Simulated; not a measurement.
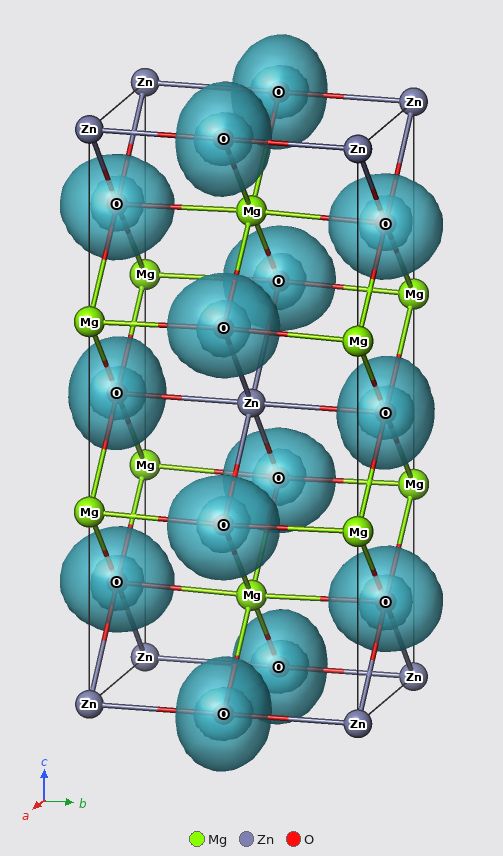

Mg$_{2}$ZnO$_{3}$. Isosurface of the electron localisation function at 0.75 (cyan), seen slightly off an axis. Core shells and regions of very low density are left out. Sticks mark near contacts.

Space group Immm; a generated structure, not necessarily the stable one.

All numbers below come from an electronic-structure code, DFT PBE, scalar-relativistic, plane waves, PAW.

In a PAW calculation such maps are meaningful between the atoms, not at the nuclei.

```xyz
12
Lattice="3.0302 0.0000 0.0000 0.0000 4.2772 0.0000 0.0000 0.0000 9.0741" Properties=species:S:1:pos:R:3 pbc="T T T"
Mg    0.0000    0.0000    3.0346
Mg    1.5151    2.1386    7.5716
Mg    0.0000    0.0000    6.0396
Mg    1.5151    2.1386    1.5025
Zn    0.0000    0.0000    0.0000
Zn    1.5151    2.1386    4.5371
O     1.5151    0.0000    1.5526
O     0.0000    2.1386    6.0896
O     0.0000    2.1386    2.9845
O     1.5151    0.0000    7.5215
O     0.0000    2.1386    0.0000
O     1.5151    0.0000    4.5371
```

What do the ELF domains correspond to?

The ELF exceeds this value in six regions wrapped around O (the valence shell of each), counted in one cell of 12 atoms. Regions shared between cells count once.

Values along some short contacts:
Mg–O (2.12 Å): the ELF peaks at about 0.85 in the valence shell of O, 0.6 Å from its nucleus, and is about 0.30 at the midpoint: a largely ionic contact. Zn–O (2.14 Å): the ELF peaks at about 0.80 in the valence shell of O, 0.6 Å from its nucleus, and is about 0.20 at the midpoint (no localised pair shows between them).

Does the calculation give a band gap?

It is gapped, with a Kohn–Sham gap of 2.7 eV at the computed k-points (the band edges may lie off the mesh, which would make the gap smaller).

Cost: the PBE single point behind this (6 atoms in its input) needed 2.4 min (wall time) on one thread of Intel Xeon Platinum 8259CL (Skylake/Cascade Lake), with a peak memory of 0.92 GiB. Launch command: `dft run input.yaml --threads 1 --pin off --max-ram 2560MiB --backend cpu --events-out ev --progress --plain --runs-dir out`. The host was shared with other jobs. The program was a development build.
